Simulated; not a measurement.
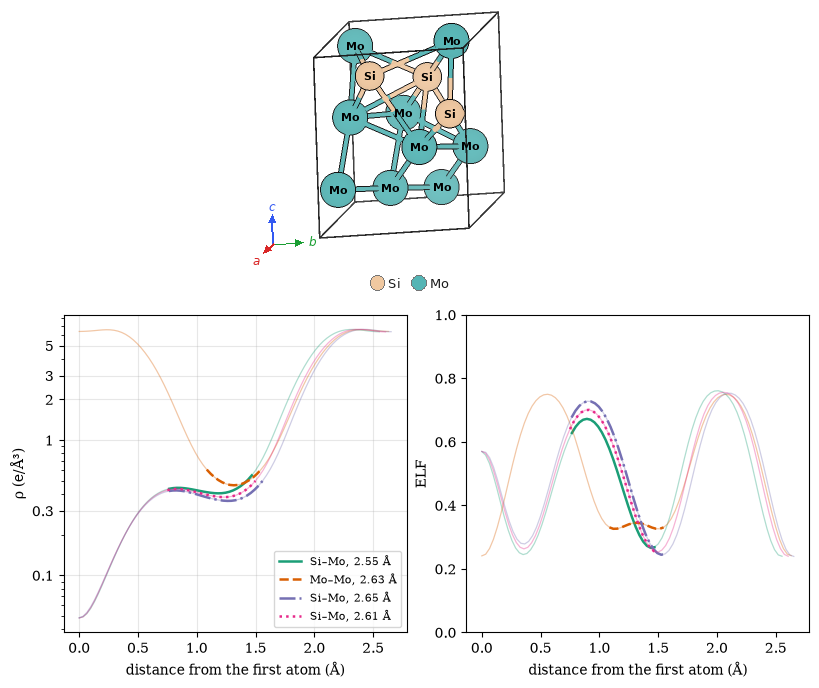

*SiMo₃ (amorphous cell). Valence charge density (pseudo) and electron localisation function along straight lines between neighbouring atoms. Thin, pale parts lie inside the atomic spheres. The structure is drawn too.*

Computed without spin polarisation.

Method: DFT PBE, scalar-relativistic, plane waves, PAW.

In a PAW calculation such maps are meaningful between the atoms, not at the nuclei.

**Compare the contacts.**

Si–Mo (2.55 Å): the density is about 0.42 e/Å³ at the midpoint; the ELF peaks at about 0.65 in the valence shell of Si, 0.9 Å from its nucleus, and is about 0.35 at the midpoint.
Mo–Mo (2.63 Å): ρ at the midpoint is about 0.46 e/Å³; the ELF is about 0.35 at the midpoint.
Si–Mo (2.65 Å): ρ at the midpoint is about 0.36 e/Å³; the ELF peaks at about 0.75 in the valence shell of Si, 0.9 Å from its nucleus, and is about 0.40 at the midpoint.
Si–Mo (2.61 Å): the density is about 0.38 e/Å³ at the midpoint; the ELF peaks at about 0.70 in the valence shell of Si, 0.9 Å from its nucleus, and is about 0.35 at the midpoint.

Time and hardware: the PBE single point behind this (12 atoms in its input) took 3.3 min on 2 threads of Intel Xeon at 2.5 GHz (Skylake/Cascade Lake), with a peak memory of 1.2 GiB. The host was shared with other jobs. The program was a development build.
